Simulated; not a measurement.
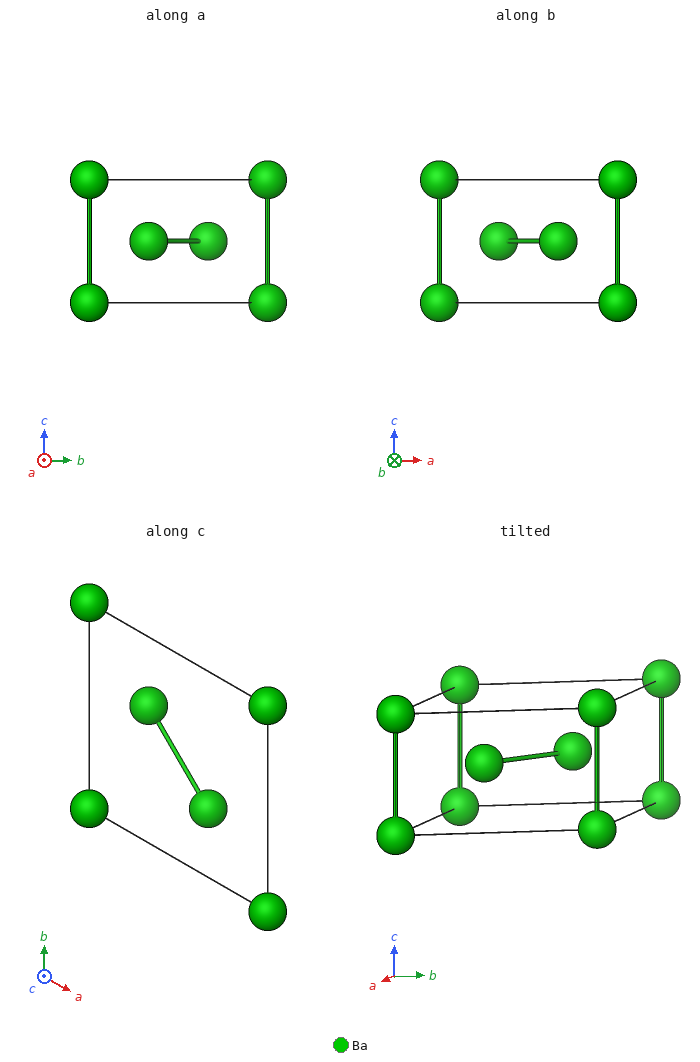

Structure drawing (ball-and-stick), viewed along the a axis, along the b axis, along the c axis and slightly off an axis. One conventional unit cell is outlined, and atoms on its boundary appear in each equivalent place.

Lattice parameters: a = 7.0497 Å, b = 7.0497 Å, c = 4.2065 Å, α = 90.000°, β = 90.000°, γ = 120.000°.

Q: Express the structure as a CIF in P1 with every atom of the cell.

A:
```cif
data_structure
_symmetry_space_group_name_H-M 'P 1'
_symmetry_Int_Tables_number 1
_cell_length_a 7.0497
_cell_length_b 7.0497
_cell_length_c 4.2065
_cell_angle_alpha 90.000
_cell_angle_beta 90.000
_cell_angle_gamma 120.000
_cell_volume 181.05
loop_
_atom_site_label
_atom_site_type_symbol
_atom_site_fract_x
_atom_site_fract_y
_atom_site_fract_z
_atom_site_occupancy
Ba1 Ba 0.0000 0.0000 0.0000 1
Ba2 Ba 0.3333 0.6667 0.5000 1
Ba3 Ba 0.6667 0.3333 0.5000 1
```

The starting point was a structure type filled with this element by a generator (whether the element takes this form wasn't checked). Earlier steps of the study may have refined or changed the cell and positions. It was run through an electronic-structure code as a DFT input.

The run behind this (3 atoms in its input) took 3.9 s of wall time on 2 threads of Arm Neoverse V1. The host was shared, and the program was a development build.
